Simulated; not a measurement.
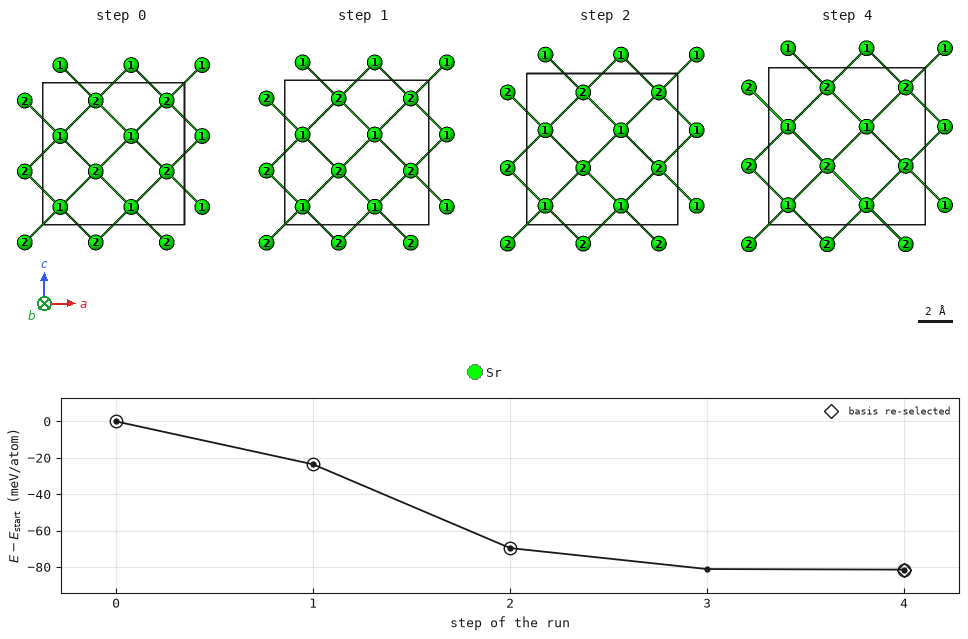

Frames of a relaxation of a crystal of Sr (a generated structure, set up in Fd-3m), marked on the history of the run. The picture is a ball-and-stick view of the conventional cell (4 times the calculation's cell), seen along the b axis. Lengths and directions refer to the drawn axes.

Phase: diamond.

Level of theory: DFT, PBEsol, plane waves (420 eV) with PAW, scalar-relativistic.

Input file:
```yaml
crystal:
  lattice:
    - [0.0, 4.2364013364, 4.2364013364]
    - [4.2364013364, 0.0, 4.2364013364]
    - [4.2364013364, 4.2364013364, 0.0]
  atoms:
    - { symbol: Sr, position: [0.125, 0.125, 0.125] }
    - { symbol: Sr, position: [0.875, 0.875, 0.875] }
hamiltonian:
  xc: pbesol
  pseudopotentials:
    kind: paw
    paw:
      Sr: "pseudopotentials/Sr.paw"
basis:
  ecutwfc: 420
  fft_grid_basis: typed
kpoints:
  mp_grid: { grid: [7, 7, 7], shift: [0, 0, 0] }
magnetization:
  spin_polarized: false
scf:
  occupations: { method: fermi_dirac, width: 0.1 }
relax:
  max_steps: 60
  f_tol: 0.01
  cell: {}
```

> Describe the path.

Over 3 accepted moves (4 points after the start) the energy falls by 81.4 meV per atom. All forces vanish by symmetry, so only the cell relaxes. Pressure: 1.08 GPa at the start and 0.00 GPa at the end. The SCF was repeated once at an unchanged geometry on a basis and grid sized afresh for the cell, which shifted the energy by 0.3 meV per atom at most. The atoms keep their places relative to the cell (all moves are under 0.005 Å). The drawn cell changes as follows: a = b = c 8.473 → 9.364 Å (+10.5 %); the volume changes by +35.0 %. Near-neighbour distances that change, for instance: Sr1–Sr2 3.669 → 4.055 Å. The space group stays Fd-3m (No. 227). The program noted that a PAW file was made for another functional than the run's. The run took 6.5 s on 2 threads of Arm Neoverse V1 (shared host), peak memory 0.42 GiB. Energy changes below include the shifts from bases selected anew. From step 0 to 1: volume +5.1 %, energy −23.6 meV per atom. From step 1 to 2: volume +15.1 %, energy −46.0 meV per atom. From step 2 to 4: volume +11.6 %, energy −11.8 meV per atom.

| step | E − E(0), meV/atom | pressure, GPa | volume, Å³/atom | note |
| --- | --- | --- | --- | --- |
| 0 | 0.00 | 1.08 | 76.031 |  |
| 1 | -23.57 | 0.88 | 79.892 |  |
| 2 | -69.57 | 0.36 | 91.945 |  |
| 3 | -81.09 | 0.00 | 102.649 |  |
| 4 | -81.41 | 0.00 | 102.649 | same geometry, new basis |
